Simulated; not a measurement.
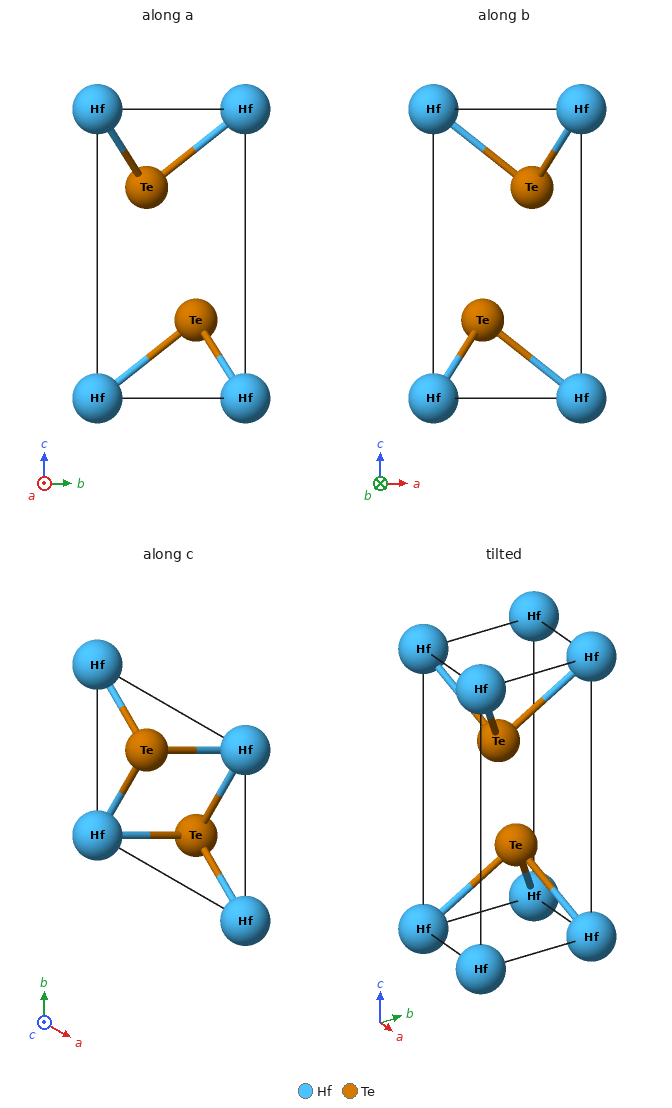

Drawn in the ball-and-stick manner and seen along the a axis, along the b axis, along the c axis and slightly off an axis. The parallelepiped is the conventional unit cell.

Lattice parameters: a = 3.9034 Å, b = 3.9034 Å, c = 6.6075 Å, α = 90.000°, β = 90.000°, γ = 120.000°.

From the views, write a CIF with its space group and independent sites, with free fractional coordinates to two decimals.

```cif
data_structure
_symmetry_space_group_name_H-M 'P -3 m 1'
_symmetry_Int_Tables_number 164
_cell_length_a 3.9034
_cell_length_b 3.9034
_cell_length_c 6.6075
_cell_angle_alpha 90.000
_cell_angle_beta 90.000
_cell_angle_gamma 120.000
_cell_volume 87.19
loop_
_atom_site_label
_atom_site_type_symbol
_atom_site_symmetry_multiplicity
_atom_site_Wyckoff_symbol
_atom_site_fract_x
_atom_site_fract_y
_atom_site_fract_z
_atom_site_occupancy
Hf1 Hf 1 a 0.00 0.00 0.00 1
Te1 Te 2 d 0.3333 0.6667 0.27 1
```

The cell started as a structure type filled with these elements by a generator (whether the compound takes this form wasn't checked). The final geometry of a relaxation with the program, DFT, PBE-D4, plane waves, PAW is shown.

The PBE-D4 relaxation behind this (3 atoms in its input) took 35 s of wall time on 2 threads (processor not recorded). The program was a development build.
